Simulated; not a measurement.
System: Te2Mo (slab).

Input

```
crystal:
  lattice:
    - [6.33, 0.0, 0.0]
    - [0.0, 3.469, 0.0]
    - [0.0, 0.0, 27.0206161636]
  atoms:
    - { symbol: Te, position: [0.8878333359, 0.25, 0.2960702284] }
    - { symbol: Te, position: [0.3894371832, 0.75, 0.3186381153] }
    - { symbol: Mo, position: [0.7804136815, 0.75, 0.368328406] }
    - { symbol: Mo, position: [0.1448000066, 0.25, 0.3759022093] }
    - { symbol: Te, position: [0.5357765049, 0.25, 0.4255924999] }
    - { symbol: Te, position: [0.0373803521, 0.75, 0.4481603868] }
    - { symbol: Te, position: [0.4668171095, 0.75, 0.5520443106] }
    - { symbol: Te, position: [0.9597508713, 0.25, 0.5745098488] }
    - { symbol: Mo, position: [0.5707077114, 0.25, 0.6246095342] }
    - { symbol: Mo, position: [0.2049333528, 0.75, 0.631364548] }
    - { symbol: Te, position: [0.8158901929, 0.75, 0.6814642334] }
    - { symbol: Te, position: [0.3088239548, 0.25, 0.7039297716] }
scf:
  occupations: { method: gaussian, width: 0.03 }
output:
  forces: true
  stress: false
  write_density: true
  write_potential: true
  elf: true
  volumetric_format: npy
kpoints:
  mp_grid: { grid: [8, 14, 1] }
efield:
  axis: 3
  dipole_correction: true
hamiltonian:
  xc: pbe
  dispersion: d3bj
relax:
  f_tol: 0.015
  max_steps: 120
```

Command:

```sh
dft run input.yaml --threads 4 --pin off --max-ram 11264MiB --backend cpu --events-out ev --progress --plain --runs-dir out
```

The fields are those of the relaxed geometry.

Computed without spin polarisation.

Method: DFT PBE+D3(BJ), scalar-relativistic, plane waves, PAW.

Question: Predict the valence pseudo-density and electron localisation function between the atoms.

Answer: Te–Mo (2.71 Å): ρ is about 0.43 e/Å³ halfway; the ELF is about 0.45 at the midpoint.
Te–Mo (2.80 Å): ρ at the midpoint is about 0.41 e/Å³; the ELF peaks at about 0.70 between the atoms.

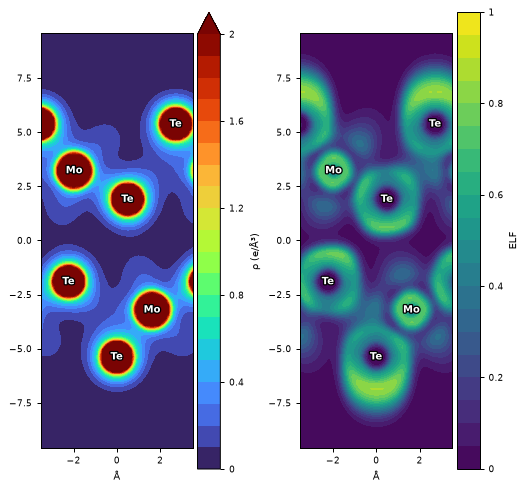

Computed valence pseudo-density and electron localisation function on the (010) plane of the calculation cell, a cut from vacuum to vacuum, in this order. 

In a PAW calculation such maps are meaningful between the atoms, not at the nuclei.

Timing: the PBE+D3(BJ) relaxation behind this (12 atoms in its input) took 10 min of wall time on 4 threads of Arm Neoverse V1, with a peak memory of 3 GiB. The host was shared, so the time is rough. The program was a development build.
